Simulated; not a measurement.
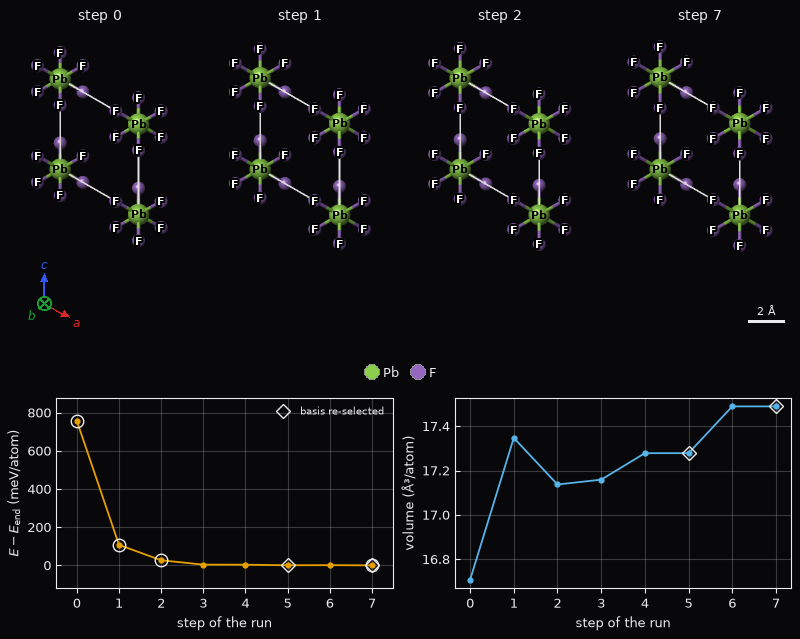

Frames of a relaxation of a crystal of PbF6 (a generated structure, set up in Im-3m) (coarse preliminary run), marked on the history of the run. The picture is a ball-and-stick view of the cell of the calculation, seen along the b axis.

Level of theory: DFT PBE, scalar-relativistic, plane waves, PAW.

Input file:
```yaml
crystal:
  lattice:
    - [-3.08069894, 3.08069894, 3.08069894]
    - [3.08069894, -3.08069894, 3.08069894]
    - [3.08069894, 3.08069894, -3.08069894]
  atoms:
    - { symbol: Pb, position: [0.0, 0.0, 0.0] }
    - { symbol: F, position: [0.0, 0.70970534, 0.70970534] }
    - { symbol: F, position: [0.0, 0.29029466, 0.29029466] }
    - { symbol: F, position: [0.70970534, 0.0, 0.70970534] }
    - { symbol: F, position: [0.29029466, 0.0, 0.29029466] }
    - { symbol: F, position: [0.70970534, 0.70970534, 0.0] }
    - { symbol: F, position: [0.29029466, 0.29029466, 0.0] }
basis:
  ecutwfc: 420
kpoints:
  mp_grid: { grid: [4, 4, 4] }
hamiltonian:
  xc: pbe
scf:
  occupations: { method: gaussian, width: 0.1 }
  lower_state_search: "off"
output:
  forces: true
  stress: true
  eigenvalues: true
relax:
  adjacent_minimum: "off"
  f_tol: 0.04
  max_steps: 70
  cell: { stress_tol: 0.4 }
```

Run as
```bash
dft run input.yaml --threads 1 --pin off --max-ram 2048MiB --backend cpu --events-out ev --progress --plain --runs-dir out
```

**What happens along the run?**

After 5 accepted moves (7 points after the start) the energy has fallen by 757 meV per atom. Largest force component: 8.1 eV/Å at the start, 0.0009 eV/Å at the end. The pressure goes from 38.72 to 0.16 GPa. At 2 points the geometry stayed and the basis and grid were re-selected for the new cell (energy shift of 2.9 meV per atom at most each time). The largest moves relative to the cell, 0.26 Å, are those of F2, F3, F4, F5, F6 and F7. F5 goes along [1 0 1]. Pb stays in place. Cell: a = b = c 5.336 → 5.418 Å (+1.5 %). Volume +4.7 %. Some distances before and after: Pb1–F2 1.789 → 2.077 Å. The space group stays Im-3m (No. 229). Cost: 12 s on 1 thread of Intel(R) Xeon(R) Platinum 8488C (Sapphire Rapids), on a shared host, peak memory 0.44 GiB. Energy changes below include the shifts from bases selected anew. From step 0 to 1: F atoms move most (0.14 Å), volume +3.8 %, energy −650 meV per atom. From step 1 to 2: F atoms move most (0.07 Å), volume −1.2 %, energy −80.7 meV per atom. From step 2 to 7: F atoms move most (0.05 Å), volume +2.1 %, energy −26.7 meV per atom.

| step | E − E(0), meV/atom | largest force component, eV/Å | pressure, GPa | volume, Å³/atom | note |
| --- | --- | --- | --- | --- | --- |
| 0 | 0.00 | 8.0662 | 38.72 | 16.707 |  |
| 1 | -649.76 | 2.1366 | 9.49 | 17.347 |  |
| 2 | -730.42 | 0.9650 | 4.49 | 17.137 |  |
| 3 | -753.37 | 0.1535 | 0.88 | 17.159 |  |
| 4 | -753.69 | 0.0214 | 0.10 | 17.279 |  |
| 5 | -756.57 | 0.0229 | 0.47 | 17.279 | same geometry, new basis |
| 6 | -756.01 | 0.0014 | 0.12 | 17.489 |  |
| 7 | -757.08 | 0.0009 | 0.16 | 17.489 | same geometry, new basis |
